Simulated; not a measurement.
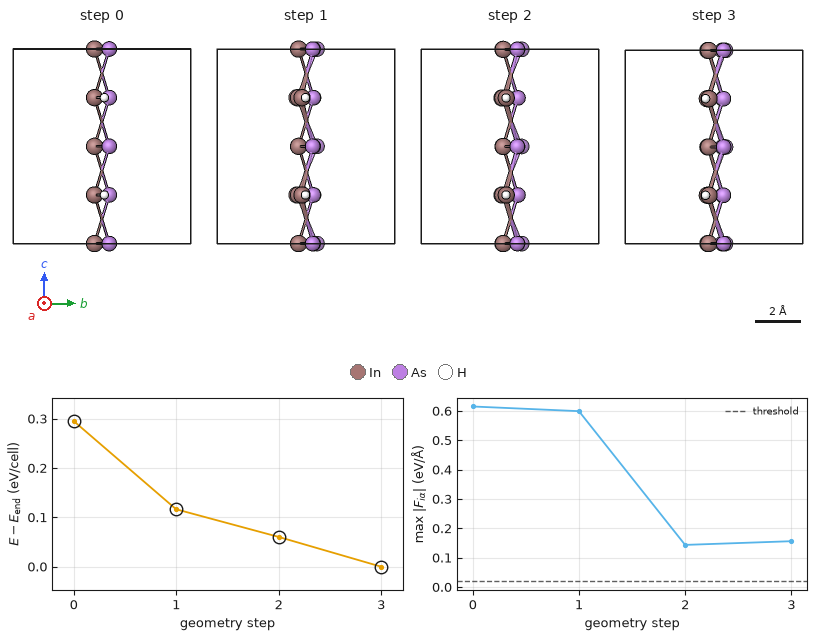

Frames of a relaxation of a wire of composition In5As5H2, marked on the history of the run. A ball-and-stick model of the 2 repeat of the cell, with the vacuum cut short, seen along the a axis.

Case: zigzag ribbon, 5 formula units a period, edges capped with H, edge spins opposed.

All numbers below come from DFT PBE, scalar-relativistic, plane waves, PAW.

The input:
```yaml
crystal:
  lattice:
    - [28.5, 0.0, 0.0]
    - [0.0, 10.0, 0.0]
    - [0.0, 0.0, 4.3597524228]
  atoms:
    - { symbol: In, position: [0.2533887739, 0.4669047237, 0.5] }
    - { symbol: In, position: [0.3858679442, 0.4669047237, 0.0] }
    - { symbol: In, position: [0.5183471144, 0.4669047237, 0.5] }
    - { symbol: In, position: [0.6508262847, 0.4669047237, 0.0] }
    - { symbol: In, position: [0.7833054549, 0.4669047237, 0.5], spin: -1.0 }
    - { symbol: As, position: [0.2092290505, 0.5330952763, 0.0], spin: 1.0 }
    - { symbol: As, position: [0.3417082207, 0.5330952763, 0.5] }
    - { symbol: As, position: [0.474187391, 0.5330952763, 0.0] }
    - { symbol: As, position: [0.6066665613, 0.5330952763, 0.5] }
    - { symbol: As, position: [0.7391457315, 0.5330952763, 0.0] }
    - { symbol: H, position: [0.8423507302, 0.5111558998, 0.5] }
    - { symbol: H, position: [0.1576492698, 0.4944390765, 0.0] }
basis:
  ecutwfc: 420
kpoints:
  mp_grid: { grid: [1, 1, 13] }
hamiltonian:
  xc: pbe
scf:
  occupations: { method: gaussian, width: 0.05 }
output:
  forces: true
  stress: true
  eigenvalues: true
  populations: true
  write_density: true
  write_potential: true
  elf: true
  volumetric_format: npy
magnetization:
  spin_polarized: true
relax:
  adjacent_minimum: "off"
  f_tol: 0.02
  max_steps: 45
  cell: { fix: [a, b, alpha, beta, gamma], stress_tol: 0.03 }
```

Run as
```bash
dft run input.yaml --threads 4 --pin off --max-ram 11264MiB --backend cpu --events-out ev --progress --plain --runs-dir out
```

Describe the path.

Answer. The run was cut off at its time limit before it had confirmed the relaxation, so the last structure need not be the relaxed one. The energy falls by 0.295 eV per cell of the calculation in 3 geometry steps. The largest force component goes from 0.62 to 0.16 eV/Å. The atom that moves furthest relative to the centre of the atoms is H11 (0.48 Å). Largest moves by element: H 0.48 Å, As 0.19 Å, In 0.12 Å. Along the periodic axis the drawn cell goes c 8.720 → 8.656 Å (−0.7 %). Near-neighbour distances that change, for instance: In1–As6 2.603 → 2.619 Å, In1–As7 2.603 → 2.589 Å, As6–H12 1.520 → 1.533 Å, In5–H11 1.740 → 1.747 Å. Bond angles that change, for instance: In1–As6–H12 113.8° → 100.9°, As10–In5–H11 113.8° → 120.6°, As6–In1–As6 113.8° → 111.4°. The program noted that the starting moments weren't kept. The run took 16 min on 4 threads of AMD EPYC (Zen 3) (shared host), peak memory 3.1 GiB. From step 0 to 1: As and H atoms move most (0.19 Å), energy −0.179 eV per cell of the calculation. From step 1 to 2: H11 moves most (0.16 Å), energy −56.0 meV per cell of the calculation. From step 2 to 3: H11 moves most (0.20 Å), energy −60.3 meV per cell of the calculation.

```tsv
step	E − E(0), meV/atom	largest force component, eV/Å
0	0.00	0.6152
1	-14.91	0.5993
2	-19.58	0.1437
3	-24.61	0.1563
```
